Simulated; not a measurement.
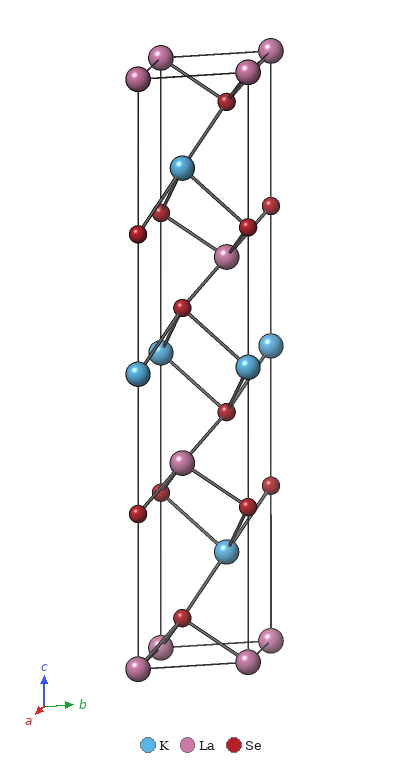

The structure above is drawn in ball-and-stick style and viewed slightly off an axis. The frame is the conventional unit cell; atoms at its boundary are shown with their periodic copies. Cell: a = 4.45 Å, b = 4.45 Å, c = 23.02 Å, α = 90.00°, β = 90.00°, γ = 120.00°.

Its origin is a structure type filled with these elements by a generator (whether the compound takes this form wasn't checked). Earlier steps of the study, as a rule a relaxation of our own, may have changed the cell and positions, so they can lie some per cent off the listed ones. A calculation with the program used it as input.

In words:

The solid is KLaSe2. The atoms follow space group R-3m (No. 166); the Bravais lattice is rhombohedral (trigonal R). Prototype: α-NaFeO₂ type. Cell content 3 K, 3 La, 6 Se; Z = 3. Around each K lie six Se in a distorted octahedral arrangement at about 3.4 Å. Each La has six Se in an octahedral arrangement at about 3.0 Å. Each Se is bonded to three K and three La in a distorted octahedral arrangement (about 3.4 Å to K, 3.0 Å to La). With all bonds counted the structure is a three-dimensional framework. Leaving out the bonds to K, what remains is LaSe2 layers parallel to (001).

Electronic-structure method: DFT PBE, scalar-relativistic, plane waves, PAW. Parameters: a kinetic-energy cutoff of 420 eV, k-points about 0.17 Å⁻¹ apart, Gaussian smearing of 0.05 eV, no spin polarisation.

Predict the gap.

A semiconductor at this level, with a gap of 2.32 eV, indirect.

What charge does Bader's analysis assign to each element?

K +0.79 e; La +1.77 e; Se -1.28 e.

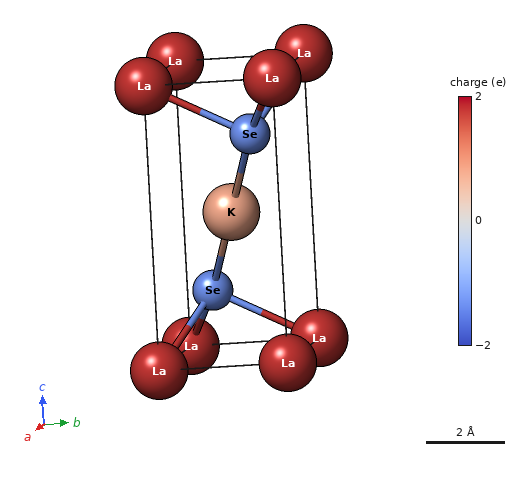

The atoms coloured by those charges. The run's cell of 4 atoms is drawn in a reduced setting, so axes and origin can differ from the first picture.

Is this an equilibrium geometry for the method given?

Yes. All forces vanish to within 0.01 eV/Å. The pressure is 0.0 GPa, close to zero.

The PBE single point behind this (4 atoms in its input) took 83 s of wall time on 2 threads of Arm Neoverse V2, with a peak memory of 1.3 GiB. Launch command: `dft run input.yaml --threads 2 --pin off --max-ram 2662MiB --backend cpu --events-out ev --progress --plain --runs-dir out`. The host was shared with other jobs. The program was a development build.
